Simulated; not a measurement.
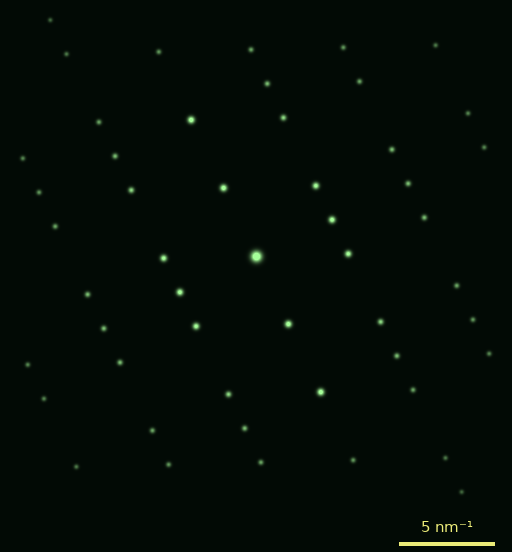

Simulated selected-area electron diffraction pattern (80 kV, kinematic approximation, thin crystal, B = 0.5 Å² for all atoms).

It belongs to Ir, space group Pm-3n (No. 223), a = 5.03 Å. Structure: coordinates from a relaxation with DFT, BLYP, plane waves (420 eV) with PAW, scalar-relativistic; the starting structure was generated, so it need not be a known form of this composition.

```cif
data_structure
_symmetry_space_group_name_H-M 'Pm-3n'
_symmetry_Int_Tables_number 223
_cell_length_a 5.0322
_cell_length_b 5.0322
_cell_length_c 5.0322
_cell_angle_alpha 90.000
_cell_angle_beta 90.000
_cell_angle_gamma 90.000
_cell_volume 127.43
loop_
_atom_site_label
_atom_site_type_symbol
_atom_site_symmetry_multiplicity
_atom_site_Wyckoff_symbol
_atom_site_fract_x
_atom_site_fract_y
_atom_site_fract_z
_atom_site_occupancy
Ir1 Ir 2 a 0.00000 0.00000 0.00000 1
Ir2 Ir 6 c 0.25000 0.00000 0.50000 1
```

### Measure the pattern against the scale bar and name the zone.

The spots form a rectangular net whose two shortest vectors correspond to d = 5.03 Å and 2.25 Å, 90.0° apart. They index as 0 0 1 (itself extinct) and 1 -2 0, so the zone axis is [210] (or an equivalent direction of <210>).

### Which reflections of this zone are missing, and why?

A glide plane extinguishes reflections such as 1 -2 -2, 1 -2 2; a screw axis and a glide plane both extinguish reflections such as 0 0 1, 0 0 3, 0 0 5; reflections such as 1 -2 -6, 1 -2 6, 3 -6 -2 are allowed by the space group but vanish because the atoms sit on special positions; reflections such as 2 -4 -2, 2 -4 2 are allowed by the space group alone, but for these atoms absent or too weak to see. In a thicker crystal double diffraction can put intensity into those places emptied by glide planes or screw axes that lie on the net of the visible spots, but never into those emptied by centring.

The BLYP relaxation behind this (8 atoms in its input) needed 12 s (wall time) on 4 threads of Arm Neoverse V1, with a peak memory of 0.54 GiB. Launch command: `dft run input.yaml --threads 4 --pin off --max-ram 8192MiB --backend cpu --events-out ev --progress --plain --runs-dir out`. The host was shared, so the time is rough. The program was a development build.
